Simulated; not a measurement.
Ni (P6_3/mmc, No. 194): the end point of a relaxation at fixed volume with the program, DFT HSE06, scalar-relativistic, plane waves, PAW; the starting structure was generated, so it need not be a known form of this composition.

```
Ni
1.0
     2.58934    0.00000    0.00000
    -1.29467    2.24243    0.00000
     0.00000    0.00000    4.08158
Ni
2
Cartesian
  0.0000 1.4950 3.0612
  1.2947 0.7475 1.0204
```

What will a HAADF-like image along [201] show? Simulation: incoherent imaging, intensity Z^1.7 per atom, probe width 0.74 Å, thin sample. The probe carries 25 % of its weight in a tail 2.5 times as wide. Shot noise was added.

Answer. The columns repeat on a centred rectangular net of 1.60 × 4.48 Å (plane group c2mm). All columns are alike (Ni). The shortest distance between visible columns is 1.10 Å in projection. Along the beam the structure repeats every 6.59 Å (by the cell; the image doesn't show it).

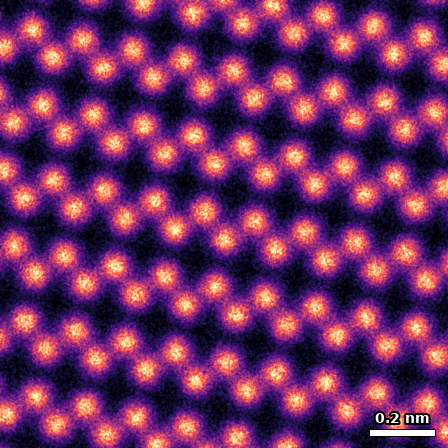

The simulated image.

The HSE06 fixed-volume relaxation behind this (2 atoms in its input) took 3.5 min on 4 threads (processor not recorded). The program was a development build.
